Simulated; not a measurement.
## Two runs on ZnSe

System: ZnSe (F-43m, 2 atoms in the cell).
Method of run 1: DFT, r2SCAN, plane waves, PAW, no spin polarisation.

The structure was built on a prototype by a generator. The geometry comes from this level: r2SCAN (a point of a series of strains). Text and figures count atoms from 1; the logs count them from 0 in places.

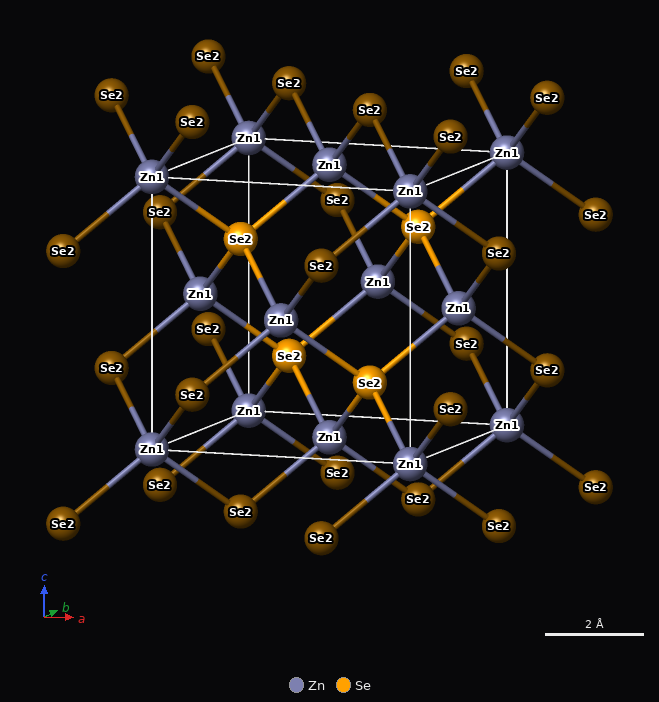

The structure (ball-and-stick view of the cell 4 times as large as that of the calculation, set on its symmetry axes, seen slightly off an axis; neighbours outside the cell are drawn fainter; atoms are numbered from 1 in the order of the input). Near neighbours in the crystal (not all of them lie inside the picture): Zn has 4 Se at 2.45 Å; Se has 4 Zn at 2.45 Å.

**The input, run 1**
```yaml
crystal:
  lattice:
    - [0.0, 2.8324206844, 2.8324206844]
    - [2.8324206844, 0.0, 2.8324206844]
    - [2.8324206844, 2.8324206844, 0.0]
  atoms:
    - { symbol: Zn, position: [0.0, 0.0, 0.0] }
    - { symbol: Se, position: [0.25, 0.25, 0.25] }
kpoints:
  mp_grid: { grid: [8, 8, 8] }
  band_path:
    path:
      - [0.0, 0.0, 0.0]
      - [-0.5, -0.5, 0.0]
      - [-0.375, -0.375, 0.25]
      - [-0.375, 0.0, 0.375]
      - [0.0, 0.0, 0.5]
      - [-0.5, -0.25, 0.25]
    npoints: 1
hamiltonian:
  xc: r2scan
scf:
  occupations: { method: fixed }
  n_extra_bands: 4
output:
  forces: true
  stress: true
  eigenvalues: true
```

Launched with:
```bash
dft run input.yaml --threads 2 --pin off --max-ram 20275MiB --backend cpu --events-out ev --progress --plain --runs-dir out
```

Hardware: 2 threads of AMD EPYC (Zen 3), 144 GiB of memory available, shared host.

**Output, shortened to warnings, some set-up lines, iterations and results (run 1)**
```
Basis set: ecut = 500 eV, 1139 PW (Γ), exchange–correlation on 120×120×120 points (64 copies of the dense FFT grid, shifted against one another)
Symmetry: 24 space group operations
k-points: 29 of 512 (time reversal used)
Initial density: superposition of atomic densities (neutral atoms: chi_scale 0, normalization atom), corrected by the library's trained network
[...]
SCF iter   1: F=—  HF=-8805.502103 eV  |F-HF|=—  |Δ(HF+E_count)|=         —  Δρ=1.40e-2  dr2=4.15e-2  dr2_τ=5.65e-3  ethr=1.77e-3  ⟨swp⟩=4.9  Hψ=2394  notcnv=0  defer=48
SCF iter   2: F=—  HF=-8805.501981 eV  |F-HF|=—  |Δ(HF+E_count)|=   1.22e-4  Δρ=3.21e-3  dr2=5.41e-3  dr2_τ=1.92e-4  ethr=1.48e-4  ⟨swp⟩=2.1  Hψ=1053  notcnv=0  defer=52
SCF iter   3: F=—  HF=-8805.498447 eV  |F-HF|=—  |Δ(HF+E_count)|=   3.53e-3  Δρ=2.70e-3  dr2=1.38e-3  dr2_τ=1.17e-5  ethr=1.93e-5  ⟨swp⟩=2.3  Hψ=827  notcnv=0  defer=53
SCF iter   4: F=—  HF=-8805.498631 eV  |F-HF|=—  |Δ(HF+E_count)|=   1.83e-4  Δρ=5.36e-4  dr2=7.79e-5  dr2_τ=3.84e-6  ethr=4.93e-6  ⟨swp⟩=3.0  Hψ=1048  notcnv=0  defer=53
SCF iter   5: F=—  HF=-8805.498620 eV  |F-HF|=—  |Δ(HF+E_count)|=   1.04e-5  Δρ=4.13e-5  dr2=5.17e-7  dr2_τ=1.77e-8  ethr=2.78e-7  ⟨swp⟩=2.0  Hψ=990  notcnv=0  defer=50
SCF iter   6: F=—  HF=-8805.498620 eV  |F-HF|=—  |Δ(HF+E_count)|=   1.29e-9  Δρ=3.55e-5  dr2=4.66e-7  dr2_τ=5.68e-9  ethr=3.57e-10  ⟨swp⟩=7.2  Hψ=2759  notcnv=0
SCF iter   7: F=-8805.498620 eV  HF=-8805.498620 eV  |F-HF|=9.47e-9  |Δ(HF+E_count)|=   4.08e-8  Δρ=1.18e-5  dr2=4.65e-8  dr2_τ=1.43e-10  ethr=3.57e-10  ⟨swp⟩=4.0  Hψ=2275  …
SCF 1 converged in 7 iterations: F = -8805.498620 eV  dr2 = 4.65e-8
NSCF: frozen V_eff on 6 k-points
SCF converged after 7 iterations
Free energy (F): -8805.498620 eV
Harris-Foulkes:  -8805.498620 eV  (|F-HF|=9.47e-9)
Internal energy: -8805.498620 eV  (E = F + TS)
E sigma→0 (E₀):  -8805.498620 eV
Fermi energy:    6.485954 eV
--- Per-component energies (eV) ---
  E_band       = -399.291848
  E_kinetic    = 249.565672
  E_local      = -4395.688272  (includes V_loc(G=0)·N_el)
  E_nonlocal   = 22.937813
  E_hartree    = 2039.604669
  E_xc         = -222.233895
  E_vxc        = -159.289011  (∫ρ·V_xc dr)
  E_paw        = -3775.469105  (= ΣΔE_a)
  E_vpaw       = -204.094231  (= ΣTr[D̂ρ^β])
  E_aug_tail   = -0.000239  (compensation charges beyond the density's cutoff)
  E_vtau       = 8.077214  (kinetic-family band-sum trace: ∫τ·v_τ [+ j·A + Jᵃ·Aᵃ] dr)
  E_ewald      = -2722.267874
  E_core_change = -1.947389  (= ΣΔE_core)
  E_smearing   = -0.000000  (= −TS)
  E_closure    = -0.000000  (closes the sum)
  Σ components = -8805.498620   (vs F -8805.498620, Δ=0.00e0)
--- Forces (eV/Å), atoms counted from 1 ---
  atom   1  Zn     0.00000000    -0.00000000     0.00000000
  atom   2  Se    -0.00000000    -0.00000000    -0.00000000
  max |Σ_I F_I| component: 1.20e-16 eV/Å
--- Stress (GPa, compression-positive) ---
        0.019990       0.000000      -0.000000
       -0.000000       0.019990       0.000000
       -0.000000       0.000000       0.019990
  P = ⅓ Tr σ = 0.0200 GPa (0.200 kbar)
```

For run 2 the input was changed thus:
```diff
-    - [0.0, 2.8324206844, 2.8324206844]
-    - [2.8324206844, 0.0, 2.8324206844]
-    - [2.8324206844, 2.8324206844, 0.0]
+    - [-0.0910559573, 2.8263373476, 2.8263373476]
+    - [2.8263373476, -0.0910559573, 2.8263373476]
+    - [2.8263373476, 2.8263373476, -0.0910559573]
-    - { symbol: Zn, position: [0.0, 0.0, 0.0] }
-    - { symbol: Se, position: [0.25, 0.25, 0.25] }
+    - { symbol: Zn, position: [-0.0025818973, -0.0025818973, -0.0025818973] }
+    - { symbol: Se, position: [0.2525818973, 0.2525818973, 0.2525818973] }
```

Predict how the results change.

With the same functional and potentials, run 2 lies 16.1 meV per atom higher. The gap on the mesh goes from 1.87 to 1.52 eV. The pressure goes from 0.02 to −2.41 GPa. The volume per atom goes from 22.72 to 23.67 Å³. The number of SCF iterations is the same. The irreducible k-points go from 29 to 65. The plane waves at Γ go from 1139 to 1217. On the same kind of shared host run 2 took about 2.2 times as long.

**Output, shortened to warnings, some set-up lines, iterations and results (run 2)**
```
Basis set: ecut = 500 eV, 1217 PW (Γ), exchange–correlation on 120×120×120 points (64 copies of the dense FFT grid, shifted against one another)
Symmetry: 6 space group operations
k-points: 65 of 512 (time reversal used)
Initial density: superposition of atomic densities (neutral atoms: chi_scale 0, normalization atom), corrected by the library's trained network
[...]
SCF iter   1: F=—  HF=-8805.471626 eV  |F-HF|=—  |Δ(HF+E_count)|=         —  Δρ=1.39e-2  dr2=4.21e-2  dr2_τ=4.97e-3  ethr=1.77e-3  ⟨swp⟩=4.9  Hψ=5368  notcnv=0  defer=114
SCF iter   2: F=—  HF=-8805.469548 eV  |F-HF|=—  |Δ(HF+E_count)|=   2.08e-3  Δρ=2.99e-3  dr2=5.08e-3  dr2_τ=1.91e-4  ethr=1.50e-4  ⟨swp⟩=2.2  Hψ=2363  notcnv=0  defer=121
SCF iter   3: F=—  HF=-8805.466227 eV  |F-HF|=—  |Δ(HF+E_count)|=   3.32e-3  Δρ=2.66e-3  dr2=1.42e-3  dr2_τ=1.26e-5  ethr=1.81e-5  ⟨swp⟩=2.4  Hψ=1853  notcnv=0  defer=125
SCF iter   4: F=—  HF=-8805.466399 eV  |F-HF|=—  |Δ(HF+E_count)|=   1.71e-4  Δρ=5.76e-4  dr2=1.01e-4  dr2_τ=4.55e-6  ethr=5.06e-6  ⟨swp⟩=3.0  Hψ=2341  notcnv=0  defer=125
SCF iter   5: F=—  HF=-8805.466386 eV  |F-HF|=—  |Δ(HF+E_count)|=   1.28e-5  Δρ=3.74e-5  dr2=3.29e-7  dr2_τ=1.82e-8  ethr=3.60e-7  ⟨swp⟩=2.0  Hψ=2215  notcnv=0  defer=121
SCF iter   6: F=—  HF=-8805.466386 eV  |F-HF|=—  |Δ(HF+E_count)|=   6.29e-9  Δρ=2.59e-5  dr2=2.47e-7  dr2_τ=2.96e-9  ethr=3.57e-10  ⟨swp⟩=6.7  Hψ=6033  notcnv=0
SCF iter   7: F=-8805.466386 eV  HF=-8805.466386 eV  |F-HF|=3.19e-9  |Δ(HF+E_count)|=   1.55e-8  Δρ=4.89e-6  dr2=6.42e-9  dr2_τ=7.98e-11  ethr=3.57e-10  ⟨swp⟩=3.8  Hψ=5032  …
SCF 1 converged in 7 iterations: F = -8805.466386 eV  dr2 = 6.42e-9
NSCF: frozen V_eff on 6 k-points
SCF converged after 7 iterations
Free energy (F): -8805.466386 eV
Harris-Foulkes:  -8805.466386 eV  (|F-HF|=3.19e-9)
Internal energy: -8805.466386 eV  (E = F + TS)
E sigma→0 (E₀):  -8805.466386 eV
Fermi energy:    6.086200 eV
--- Per-component energies (eV) ---
  E_band       = -411.400606
  E_kinetic    = 248.578125
  E_local      = -4455.710506  (includes V_loc(G=0)·N_el)
  E_nonlocal   = 23.387594
  E_hartree    = 2063.928076
  E_xc         = -221.592649
  E_vxc        = -158.395938  (∫ρ·V_xc dr)
  E_paw        = -3776.053156  (= ΣΔE_a)
  E_vpaw       = -205.155323  (= ΣTr[D̂ρ^β])
  E_aug_tail   = -0.000259  (compensation charges beyond the density's cutoff)
  E_vtau       = 8.043345  (kinetic-family band-sum trace: ∫τ·v_τ [+ j·A + Jᵃ·Aᵃ] dr)
  E_ewald      = -2686.056222
  E_core_change = -1.947389  (= ΣΔE_core)
  E_smearing   = -0.000000  (= −TS)
  E_closure    = 0.000000  (closes the sum)
  Σ components = -8805.466386   (vs F -8805.466386, Δ=0.00e0)
--- Forces (eV/Å), atoms counted from 1 ---
  atom   1  Zn     0.00374240     0.00374240     0.00374240
  atom   2  Se    -0.00374322    -0.00374322    -0.00374322
  max |Σ_I F_I| component: 8.19e-7 eV/Å
--- Stress (GPa, compression-positive) ---
       -2.405191       1.212945       1.212945
        1.212945      -2.405191       1.212945
        1.212945       1.212945      -2.405191
  P = ⅓ Tr σ = -2.4052 GPa (-24.052 kbar)
```

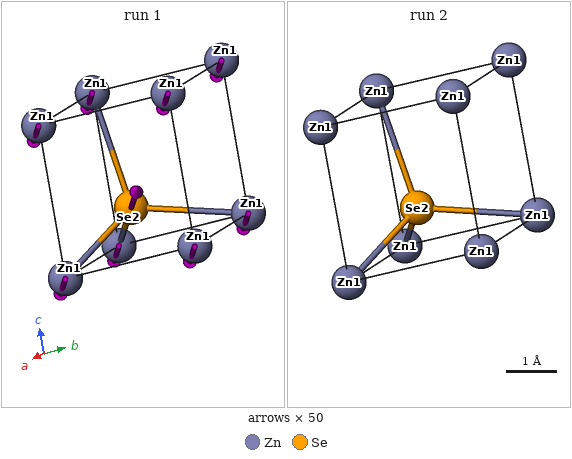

The two input geometries at one scale (ball-and-stick view of the cell of the calculation, seen slightly off an axis). The pink arrows on the first give the shifts of the atoms relative to the cell, with their mean removed, magnified 50 times. The largest moves relative to the cell, 0.025 Å, are those of Zn1 and Se2. Largest moves by element: Zn 0.025 Å, Se 0.025 Å. (The mean shift of all atoms is removed.) The drawn cell changes as follows: a = b = c 4.006 → 3.998 Å (−0.2 %), α 60.0° → 62.1°, β 60.0° → 62.1°, γ 60.0° → 62.1°; the volume changes by +4.2 %. Among the contacts that change: Zn1–Se2 2.453 → 2.498 Å.

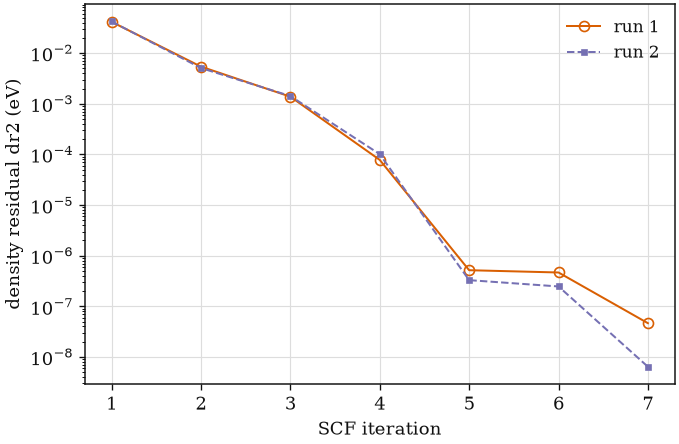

Convergence of the two runs: density residual dr2 against the SCF iteration. Run 1 takes 7 iterations in all, and run 2 takes 7.

**The two runs side by side**

| quantity | run 1 | run 2 |
| --- | --- | --- |
| outcome | converged | converged |
| free energy per atom (eV) | −4402.7493 | −4402.7332 |
| gap on the mesh (eV) | 1.87 | 1.52 |
| pressure (GPa) | 0.02 | −2.41 |
| volume per atom (Å³) | 22.72 | 23.67 |
| largest force (eV/Å) | 0.000 | 0.006 |
| SCF iterations | 7 | 7 |
| irreducible k-points | 29 | 65 |
| plane waves at Γ | 1139 | 1217 |
| wall time (shared host) | 2.5 s | 5.3 s |
